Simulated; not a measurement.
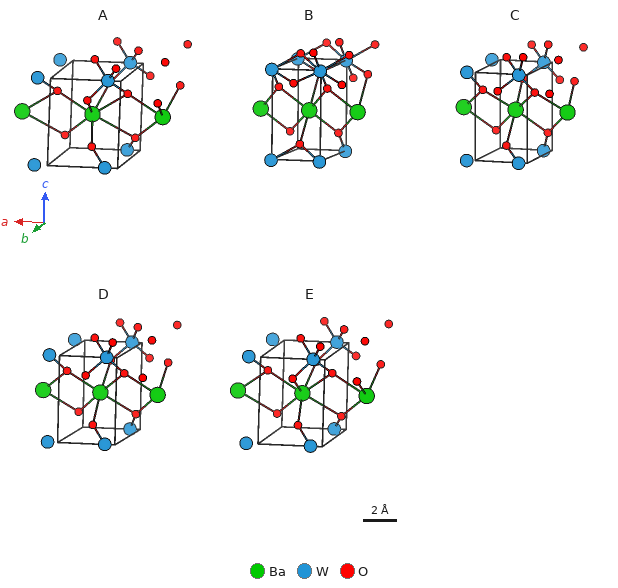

5 geometries from one relaxation of solid BaWO4 (built on the AlSbO4-65 type type), in shuffled order. Style: ball-and-stick. Shown: the cell of the calculation, reduced to other axes, from a free direction. Lengths and directions refer to the drawn axes.

Case: shaken.

All numbers below come from DFT, PBEsol, plane waves, PAW. Set-up: plane-wave cutoff 420 eV; k-point mesh 4 × 4 × 6; occupations fermi dirac; smearing width 0.05 eV; no spin polarisation; cell and atoms relaxed; force threshold 0.01 eV/Å; at most 120 steps.

> Order the frames from highest to lowest energy.

B, C, D, E, A. They are steps 0, 5, 20, 29, 48, at +344 meV per atom, +194 meV per atom, +67.4 meV per atom, +28.6 meV per atom relative to the last. The W atom moves most relative to the cell: 0.78 Å along +a. Largest moves by element: W 0.78 Å, O 0.48 Å, Ba 0.17 Å. The volume changes by +15.0 %, with a 3.136 → 4.535 Å (+44.6 %), b 5.508 → 4.712 Å (−14.4 %), c 5.629 → 5.381 Å (−4.4 %), α 90.7° → 103.4°, β 90.6° → 90.0°, γ 91.0° → 90.0°. Near-neighbour distances that change, for instance: O–W 1.987 → 3.733 Å, O–W 2.060 → 3.733 Å, W–W 3.136 → 4.535 Å, Ba–Ba 3.136 → 4.535 Å. New near contacts form: Ba–O (4.08 → 3.09 Å), Ba–O (4.18 → 3.09 Å). Near contacts open: O–W (1.99 → 3.73 Å), O–W (2.06 → 3.73 Å). Among the angles between lasting bonds that change: O–W–O 177.9° → 119.3°, Ba–O–W 144.5° → 90.7°, Ba–O–W 141.6° → 90.7°. The space group (tolerance 0.01 Å) goes from P1 (No. 1) to P2 (No. 3). Over 38 accepted moves (48 points after the start) the energy falls by 344 meV per atom. The largest force component goes from 3.2 to 0.0019 eV/Å. Pressure: 1.80 GPa at the start and 0.00 GPa at the end. The line search rejected the trial steps at points 7, 15, 24, 27, 37 of the run, counted from 0. The SCF was repeated 5 times at an unchanged geometry on a basis and grid sized afresh for the cell, which shifted the energy by 38.7 meV per atom at most. Cost: 8.2 min on 2 threads of Arm Neoverse V1, with other jobs on the host, peak memory 0.45 GiB.
